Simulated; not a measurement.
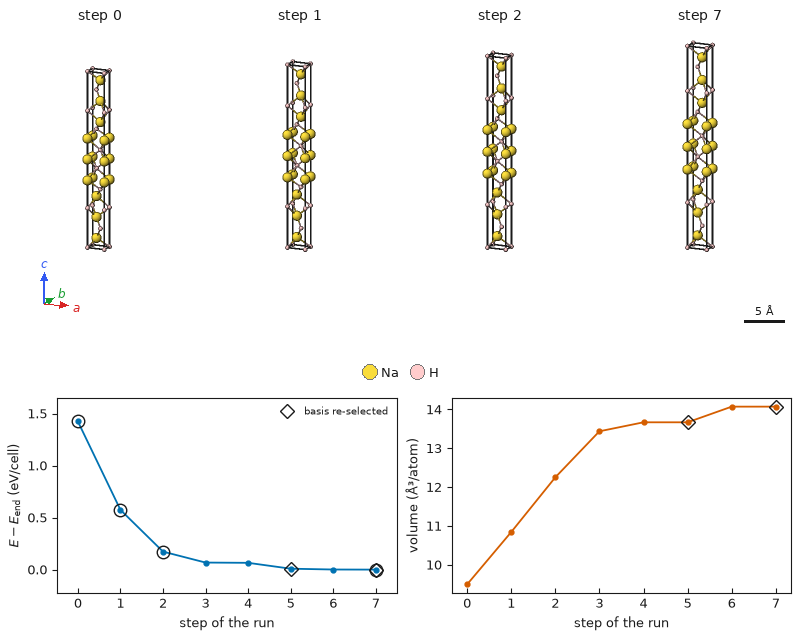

Frames of a relaxation of crystalline NaH (a generated structure, set up in R-3m) (coarse preliminary run), marked on the history of the run. Style: ball-and-stick. Shown: the conventional cell (3 times the calculation's cell), slightly off an axis. Lengths and directions refer to the drawn axes.

Method: DFT PBE, scalar-relativistic, plane waves, PAW. (plane-wave cutoff 420 eV; k-point mesh 6 × 6 × 6; occupations gaussian; smearing width 0.1 eV; no spin polarisation; cell and atoms relaxed; force threshold 0.04 eV/Å; at most 70 steps)

### Describe the path.

The largest moves relative to the cell, 0.15 Å, are those of Na atoms. H stays in place. The drawn cell changes as follows: a = b 2.948 → 3.356 Å (+13.8 %), c 22.707 → 25.974 Å (+14.4 %); the volume changes by +48.2 %. Some distances before and after: Na–Na 2.764 → 3.394 Å, Na–Na 2.948 → 3.356 Å, H–Na 2.021 → 2.386 Å, H–Na 2.134 → 2.432 Å. Among the angles between lasting bonds that change: H–Na–H 173.0° → 178.6°, Na–H–Na 86.3° → 90.6°, H–Na–H 93.7° → 89.4°. The space group stays R-3m (No. 166). After 5 accepted moves (7 points after the start) the energy has fallen by 1.424 eV per cell of the calculation. The largest force component goes from 1.3 to 0.013 eV/Å. The pressure goes from 20.15 to 0.24 GPa. At 2 points the geometry stayed and the basis and grid were re-selected for the new cell (energy shift of 56.4 meV per cell of the calculation at most each time). From step 0 to 1: Na atoms move most (0.06 Å), volume +14.2 %, energy −0.850 eV per cell of the calculation. From step 1 to 2: Na atoms move most (0.05 Å), volume +13.0 %, energy −0.401 eV per cell of the calculation. From step 2 to 7: Na atoms move most (0.03 Å), volume +14.9 %, energy −0.173 eV per cell of the calculation.

| step | E − E(0), meV/atom | largest force component, eV/Å | pressure, GPa | volume, Å³/atom | note |
| --- | --- | --- | --- | --- | --- |
| 0 | 0.00 | 1.2667 | 20.15 | 9.494 |  |
| 1 | -141.63 | 0.5244 | 10.32 | 10.842 |  |
| 2 | -208.49 | 0.1825 | 4.16 | 12.251 |  |
| 3 | -226.03 | 0.0375 | 0.62 | 13.437 |  |
| 4 | -226.45 | 0.0013 | 0.03 | 13.669 |  |
| 5 | -235.86 | 0.0013 | 0.96 | 13.669 | same geometry, new basis |
| 6 | -237.16 | 0.0128 | 0.25 | 14.072 |  |
| 7 | -237.34 | 0.0128 | 0.24 | 14.072 | same geometry, new basis |

The PBE cell relaxation behind this (6 atoms in its input) took 22 s (wall time) on one thread of Arm Neoverse V1, with a peak memory of 0.34 GiB. The command was `dft run input.yaml --threads 1 --pin off --max-ram 2560MiB --backend cpu --events-out ev --progress --plain --runs-dir out`. The host was shared with other jobs. The program was a development build.
